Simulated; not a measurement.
System: NaH, space group P6_3/mmc (No. 194) (cell built by us, not taken from a database).

The given structure:
```yaml
crystal:
  lattice:
    - [3.31420, 0.00000, 0.00000]
    - [-1.65710, 2.87018, 0.00000]
    - [0.00000, 0.00000, 5.84240]
  atoms:
    - { symbol: Na, position: [0.00000, 0.00000, 0.00000] }
    - { symbol: Na, position: [0.00000, 0.00000, 0.50000] }
    - { symbol: H, position: [0.33333, 0.66667, 0.25000] }
    - { symbol: H, position: [0.66667, 0.33333, 0.75000] }
```

Calculation: perturbation theory at the zone centre of a relaxed insulator, optical modes (intensities summed over a level), dielectric tensors and Born charges, a negative frequency is imaginary, spin-unpolarised plane waves. Level: PBEsol.

```tsv
setting	value
periodic directions	3
potentials	PAW
wave cutoff	420 eV
k mesh	9×9×4
```

Predict the infrared spectrum of the zone-centre phonons.

The strongest infrared line is at 496.9 cm⁻¹, followed by 527.8 (51 % of it).

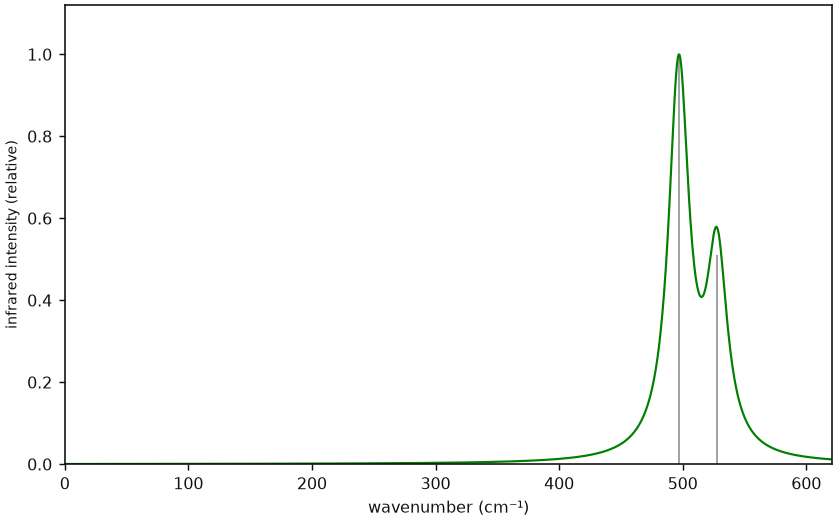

Lines are broadened by Lorentzians of 20 cm⁻¹ full width; the spectrum is scaled to its strongest line. These are zero-field (TO) frequencies; inactive modes don't show.

Timing: the PBEsol phonon run behind this took 47 s (wall time) on 2 threads (processor not recorded). The program was a development build.
